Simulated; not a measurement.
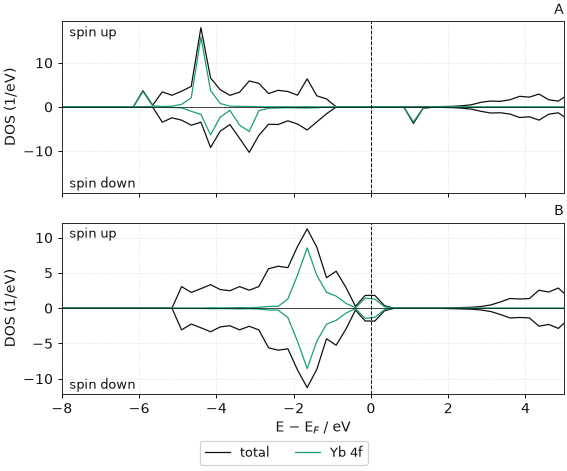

Spin-resolved densities of states of YbBi2ClO4, space group P1, 8 atoms in the cell, a distorted cell, in two magnetic states on the same cell (spin down negative; each from its own Fermi level; a run without spin polarisation is drawn as two equal halves). Method: DFT with r2SCAN, PAW plane waves, Ueff = 3.08 eV on Yb f, spin-polarised, 5×5×2 k mesh.

**Which panel is which state: ferromagnetic and non-magnetic?**

A is ferromagnetic (net moment 1.0 μB, local moments 1.0 μB in all, gap 2.08 eV); B is non-magnetic (metal). Unequal spin channels mark a net moment; equal ones mean that moments cancel or are absent.

**Which of these states is lowest in energy?**

The ferromagnetic one; the non-magnetic state lies 141 meV an atom higher. Other orders weren't compared here.

The atoms aren't at rest in this cell (largest force 1.9 eV/Å), so the relaxed material can differ. Spin-orbit coupling is left out, which matters for Bi and Yb.

Of two timed runs behind this (inputs of 8 atoms), the shorter needed 82 s of wall time and the longer 3.2 min, on one thread of Arm Neoverse V2. The hosts were shared, so the times are rough. The program was a development build.
